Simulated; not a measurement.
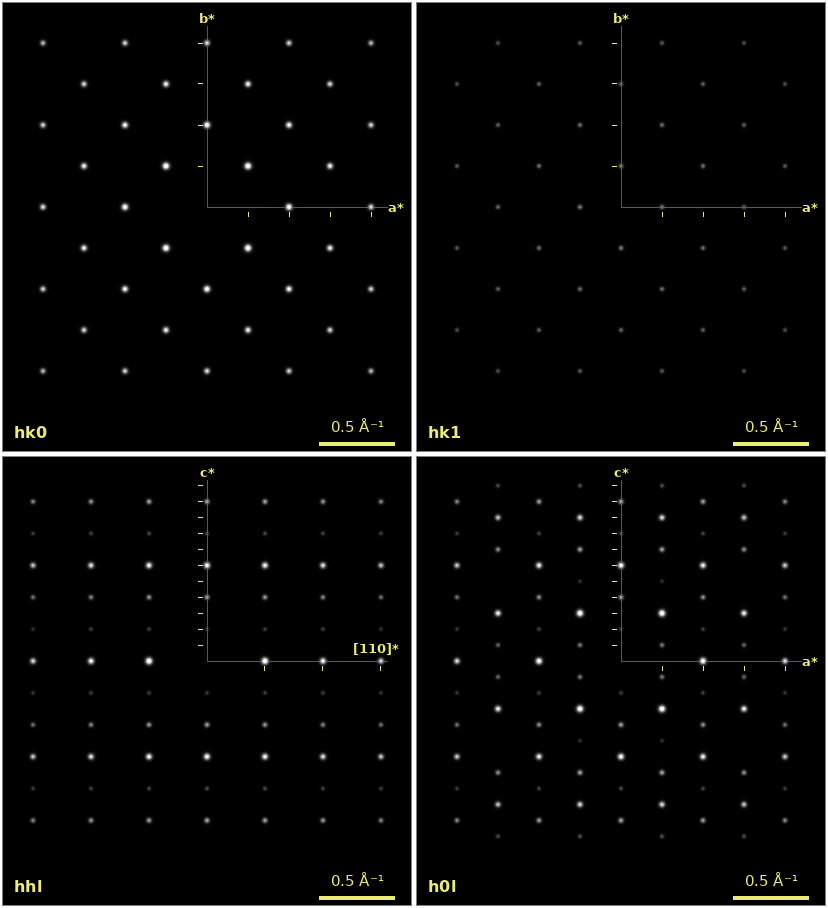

Simulated precession-type sections (X-rays; kinematic intensities, B = 0.5 Å²). The ticks mark integer indices of the conventional cell.

What cell do the layers give?

Answer. a* = 0.275, b* = 0.275, c* = 0.107 Å⁻¹; the cell is tetragonal with a = 3.63 Å, c = 9.34 Å.

Which reflection conditions do the layers show?

Answer. Reflections are present only under these conditions. hkl: h + k + l = 2n; hk0: h + k = 2n; h0l: h + l = 2n; hhl: l = 2n; h00: h = 2n; 00l: l = 2n. The lattice is body-centred (I). A few very weak reflections are below the display threshold.

Which space groups fit?

Answer. The intensities have Laue symmetry 4/mmm (the hk0 layer shows 4mm, hk1 shows 4mm). With these conditions the candidates are I422 (No. 97), I4mm (No. 107), I-4m2 (No. 119), I-42m (No. 121), I4/mmm (No. 139). Diffraction geometry alone does not choose among them; the structure has I4/mmm. The compound is EuPd2. Structure: coordinates from a relaxation with DFT, PAW plane waves, pbe; the starting structure was generated, so it need not be a known form of this composition.

The run behind this (6 atoms in its input) took 8.2 min of wall time on 2 threads of Intel Xeon Platinum 8175M (Skylake/Cascade Lake). The command was `dft run input.yaml --threads 2 --pin off --max-ram 4096MiB --backend cpu --events-out ev --progress --plain --runs-dir out`. The host was shared, and the program was a development build.
